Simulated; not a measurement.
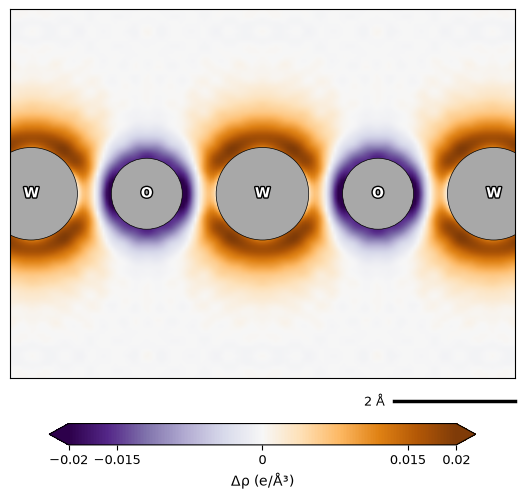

WO3. Difference of the valence pseudo-densities of two functionals at the same geometry, on the (011) plane of the calculation cell: PBE less r2SCAN.

Space group Pm-3m; started from the ReO3 prototype, which need not be the ambient phase.

Both computed with an electronic-structure code (plane waves, PAW), on the same k-point mesh. Grey discs cover the atomic cores.

```
W O
1.0
     3.82615    0.00000    0.00000
     0.00000    3.82615    0.00000
     0.00000    0.00000    3.82615
W O
1 3
Direct
  0.00000 0.00000 0.00000
  0.50000 0.00000 0.00000
  0.00000 0.00000 0.50000
  0.00000 0.50000 0.00000
```

Q: What does the difference map show?

A: Against r2SCAN, PBE gives more density around W (+0.008 e/Å³ on average at 1.1 Å from the nucleus), less density around O (−0.012 e/Å³ on average at 0.7 Å from the nucleus) and a change of +0.005 e/Å³ at the midpoint of W–O.

Wall time of the runs with 4 atoms in the input: r2SCAN single point, 3.2 s; PBE single point, 21 s. They ran on 2 threads of Arm Neoverse V2. This isn't a like-for-like benchmark. The hosts were shared, and the program was a development build.
